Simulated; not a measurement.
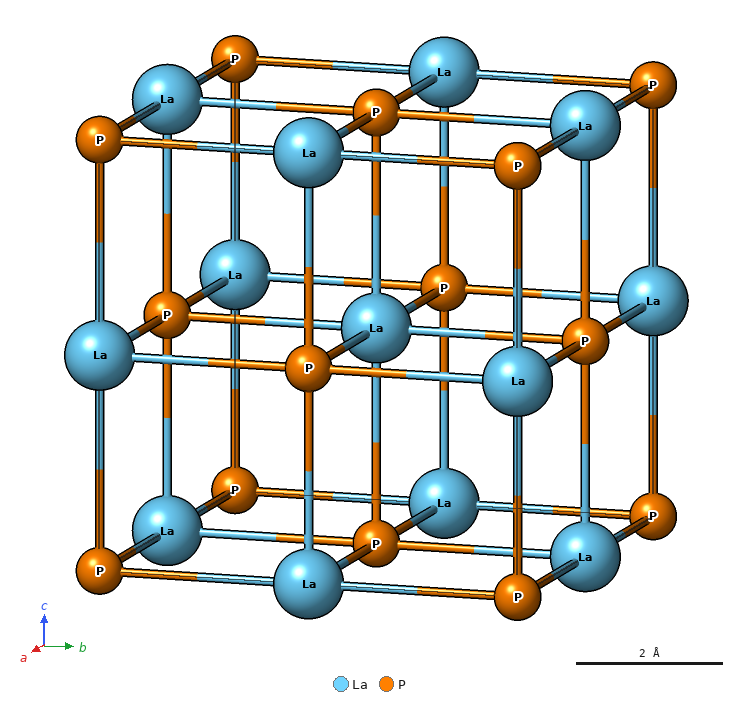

A ball-and-stick rendering, viewed slightly off an axis. Atoms at the boundary of the conventional unit cell (the box) are drawn once for each face, edge or corner they touch. Cell: a = 6.05 Å, b = 6.05 Å, c = 6.05 Å, α = 90.00°, β = 90.00°, γ = 90.00°.

The cell started as a structure type known for this compound. Earlier steps of the study may have refined or changed the cell and positions. It went into a calculation with the program.

Q: What can be read from this drawing?

A: Chemical formula LaP. The lattice is face-centred cubic and the space group Fm-3m (No. 225). The prototype is rock salt (NaCl type). The cell comprises 4 formula units: 4 La, 4 P. The La atoms are each bonded to six P in an octahedral arrangement at about 3.0 Å. About every P there are six La in an octahedral arrangement at about 3.0 Å. The bonds build a three-dimensional framework.

Calculation details: DFT PBE, scalar-relativistic, plane waves, PAW; a plane-wave cutoff of 420 eV, k-points about 0.18 Å⁻¹ apart, Gaussian smearing of 0.05 eV, no spin polarisation.

Q: Predict the gap.

A: No gap: in this calculation bands cross the Fermi level.

Q: Give the Bader charge of each element.

A: La +1.63 e; P -1.63 e.

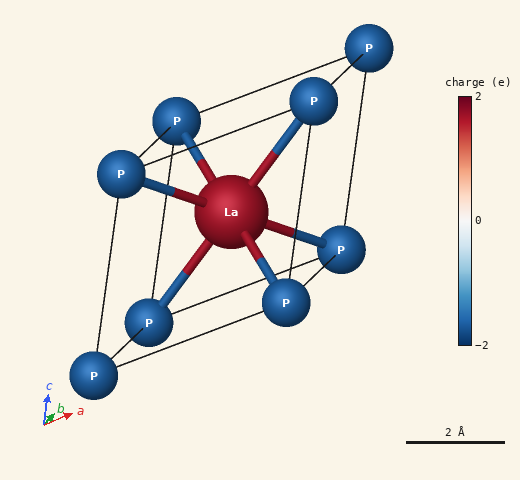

The atoms coloured by those charges. The run's cell of 2 atoms is drawn, so axes and origin can differ from the first picture.

Q: Does the calculation find this structure at rest?

A: Yes. All forces vanish to within 0.01 eV/Å. The pressure is 0.0 GPa, close to zero.

Time and hardware: the PBE single point behind this (2 atoms in its input) took 12 s of wall time on 2 threads of Arm Neoverse N1, with a peak memory of 0.36 GiB. Command: `dft run input.yaml --threads 2 --pin off --max-ram 3072MiB --backend cpu --events-out ev --progress --plain --runs-dir out`. The host was shared, so the time is rough. The program was a development build.
